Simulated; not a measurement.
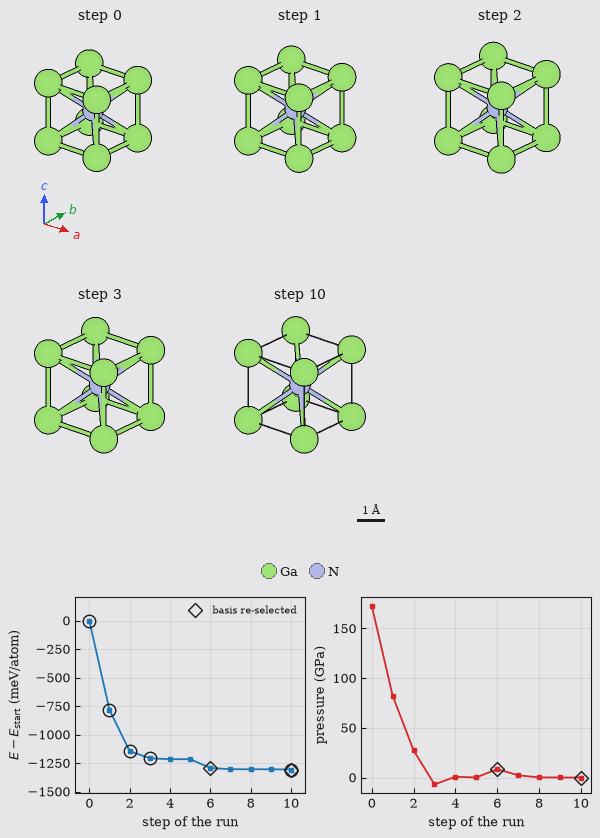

Frames of a relaxation of a crystal of GaN (built on the CsCl type), marked on the history of the run. The picture is a ball-and-stick view of the cell of the calculation, seen from a free direction.

The calculation used an electronic-structure code, DFT, PBE, plane waves, PAW.

Input file:
```yaml
crystal:
  lattice:
    - [2.3738437591, 0.0, 0.0]
    - [0.0, 2.3738437591, 0.0]
    - [0.0, 0.0, 2.3738437591]
  atoms:
    - { symbol: Ga, position: [0.0, 0.0, 0.0] }
    - { symbol: "N", position: [0.5, 0.5, 0.5] }
kpoints:
  mp_grid: { grid: [10, 10, 10] }
hamiltonian:
  xc: pbe
scf:
  occupations: { method: fermi_dirac, width: 0.02 }
relax:
  f_tol: 0.005
  cell: {}
output:
  write_density: true
  write_potential: true
  elf: true
  volumetric_format: npy
```

Launched with:
```bash
dft run input.yaml --threads 2 --pin off --max-ram 2211MiB --backend cpu --events-out ev --progress --plain --runs-dir out
```

What happens along the run?

No atom moves by more than 0.005 Å relative to the cell. The drawn cell changes as follows: a = b = c 2.374 → 2.745 Å (+15.6 %); the volume changes by +54.6 %. Some distances before and after: Ga1–Ga1 2.374 → 2.745 Å, Ga1–N2 2.056 → 2.377 Å. The space group stays Pm-3m (No. 221). After 8 accepted moves (10 points after the start) the energy has fallen by 1306 meV per atom. All forces vanish by symmetry, so only the cell relaxes. Pressure: 172.89 GPa at the start and −0.04 GPa at the end. The SCF was repeated twice at an unchanged geometry on a basis and grid sized afresh for the cell, which shifted the energy by 76.7 meV per atom at most. Cost: 9 s on 2 threads of Arm Neoverse N1, with other jobs on the host, peak memory 0.3 GiB. Energy changes below include the shifts from bases selected anew. From step 0 to 1: volume +15.3 %, energy −783 meV per atom. From step 1 to 2: volume +14.6 %, energy −361 meV per atom. From step 2 to 3: volume +14.3 %, energy −63.4 meV per atom. From step 3 to 10: volume +2.3 %, energy −98.4 meV per atom.

```
step  E − E(0), meV/atom  pressure, GPa  volume, Å³/atom                      note
   0                0.00         172.89            6.688                          
   1             -783.34          82.28            7.715                          
   2            -1144.44          27.34            8.842                          
   3            -1207.84          -6.94           10.106                          
   4            -1215.79           0.72            9.764                          
   5            -1215.74           0.03            9.796                          
   6            -1292.43           8.45            9.796  same geometry, new basis
   7            -1303.85           2.21           10.184                          
   8            -1304.26           0.11           10.330                          
   9            -1304.23           0.00           10.338                          
  10            -1306.22          -0.04           10.338  same geometry, new basis
```
